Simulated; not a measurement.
TaTe₂ (space group P-3m1, No. 164): the end point of a relaxation with the program, DFT, PBE, PAW with the program's default frozen-core files, scalar-relativistic; the starting structure was generated, so it need not be a known form of this composition.

```yaml
crystal:
  lattice:
    - [3.70092, 0.00000, 0.00000]
    - [-1.85046, 3.20509, 0.00000]
    - [0.00000, 0.00000, 7.44124]
  atoms:
    - { symbol: Ta, position: [0.00000, 0.00000, 0.00000] }
    - { symbol: Te, position: [0.33333, 0.66667, 0.24505] }
    - { symbol: Te, position: [0.66667, 0.33333, 0.75495] }
```

Describe how the polyhedra about Ta are linked (bonds: Ta–Te below 3.2 Å).

Ta: TaTe6 octahedron, sharing edges with six neighbours.

They form layers of edge-sharing octahedra parallel to (001).

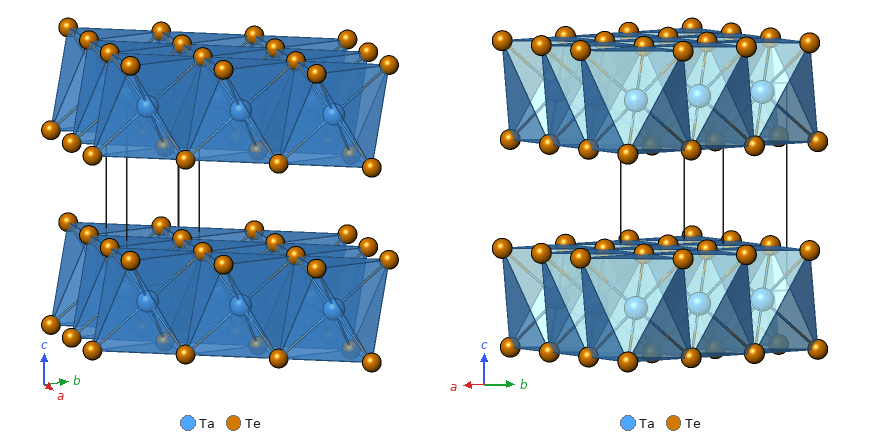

Polyhedra are drawn about Ta (bonds: Ta–Te below 3.2 Å); other atoms are plain spheres. Two views of the same piece.

Run time: the run behind this (3 atoms in its input) took 2.3 min of wall time on one thread (processor not recorded). The program was a development build.
